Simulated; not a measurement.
System SnO (space group Pm-3m, No. 221); source of the atomic positions: the end point of a relaxation with DFT PBE, scalar-relativistic, plane waves, PAW; the starting structure was generated, so it need not be a known form of this composition.

Space group Pm-3m (No. 221). a = 3.131 Å, b = 3.131 Å, c = 3.131 Å, α = 90.00°, β = 90.00°, γ = 90.00°

| atom | site | symmetry | x | y | z |
| --- | --- | --- | --- | --- | --- |
| Sn | 1b | m-3m | 0.5000 | 0.5000 | 0.5000 |
| O | 1a | m-3m | 0.0000 | 0.0000 | 0.0000 |

Bonds are taken as O–Sn below 3.1 Å. Simplification: prune 0- and 1-connected atoms, fold 2-connected ones into links.

What net does this leave?

The result is a uninodal 8-connected, three-periodic net: Sn and O are 8-connected nodes. It is the bcu net, known from CsCl and the body-centred cubic metals. It is a single net, without interpenetration.

| node | links | point symbol | coordination sequence |
| --- | --- | --- | --- |
| Sn and O | 8 | 4²⁴·6⁴ | 8 26 56 98 152 218 296 386 |

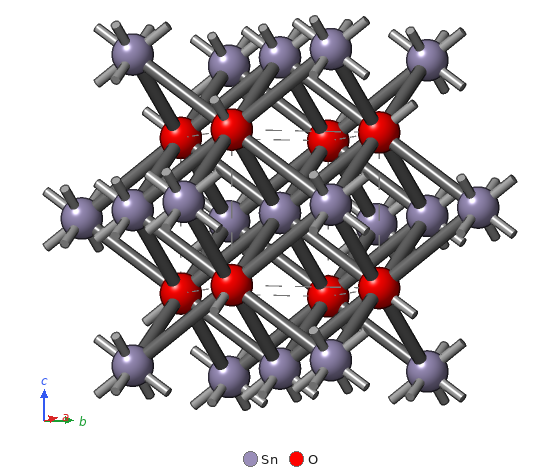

Nodes are coloured by element. Short stubs are edges that leave the cut-out.

Timing: the PBE cell relaxation behind this (2 atoms in its input) needed 8.7 s on one thread of Arm Neoverse V2, with a peak memory of 0.33 GiB. Launch command: `dft run input.yaml --threads 1 --pin off --max-ram 2048MiB --backend cpu --events-out ev --progress --plain --runs-dir out`. The host was shared with other jobs. The program was a development build.
